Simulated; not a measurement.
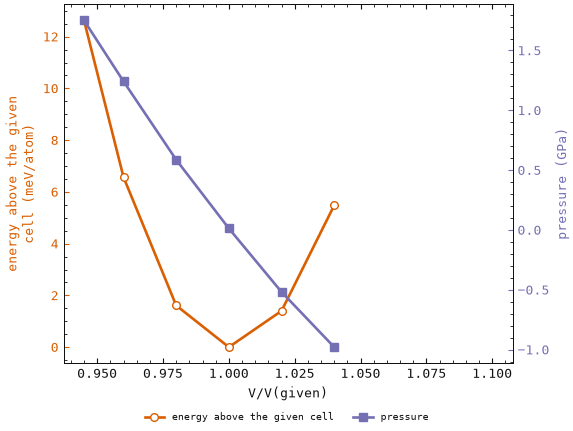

The plot gives the computed energy above the given cell and pressure against V/V(given) for BaTe, space group P6_3/mmc (No. 194) (cell built by us, not taken from a database).

Structure:
```cif
data_structure
_symmetry_space_group_name_H-M 'P 1'
_symmetry_Int_Tables_number 1
_cell_length_a 4.8488
_cell_length_b 4.8488
_cell_length_c 8.6002
_cell_angle_alpha 90.000
_cell_angle_beta 90.000
_cell_angle_gamma 120.000
_cell_volume 175.11
loop_
_atom_site_label
_atom_site_type_symbol
_atom_site_fract_x
_atom_site_fract_y
_atom_site_fract_z
_atom_site_occupancy
Ba1 Ba 0.33333 0.66667 0.25000 1
Ba2 Ba 0.66667 0.33333 0.75000 1
Te1 Te 0.00000 0.00000 0.00000 1
Te2 Te 0.00000 0.00000 0.50000 1
```

How it was computed, with an electronic-structure code: plane-wave density functional theory, PAW datasets, Gaussian smearing 0.05 eV: equation of state, the given cell scaled in volume with shape and atoms relaxed at each volume (as far as symmetry leaves them free); third-order Birch-Murnaghan fit. Level: PBE, no spin polarisation.

PAW set soft_2; wave cutoff 420 eV; k mesh 8×8×6; symmetry use detected.

V(given) is 43.78 Å³/atom.

The points at V/V(given) 1.070 and 1.100 are left out of the plot. What values does the calculation give there?

```
V/V(given)  energy above the given cell (meV/atom)  pressure (GPa)
     1.070                                   16.15          -1.609
     1.100                                   31.43          -2.127
```

Wall time of the runs with 4 atoms in the input, where recorded: PBE fixed-volume relaxation (7 runs), 15 to 23 s each; PBE single point, 47 s. They ran on 2 threads of Arm Neoverse V1. Launch command: `dft run input.yaml --threads 2 --pin off --max-ram 2662MiB --backend cpu --events-out ev --progress --plain --runs-dir out`. This isn't a like-for-like benchmark. The hosts were shared, so the times are rough. The program was a development build.
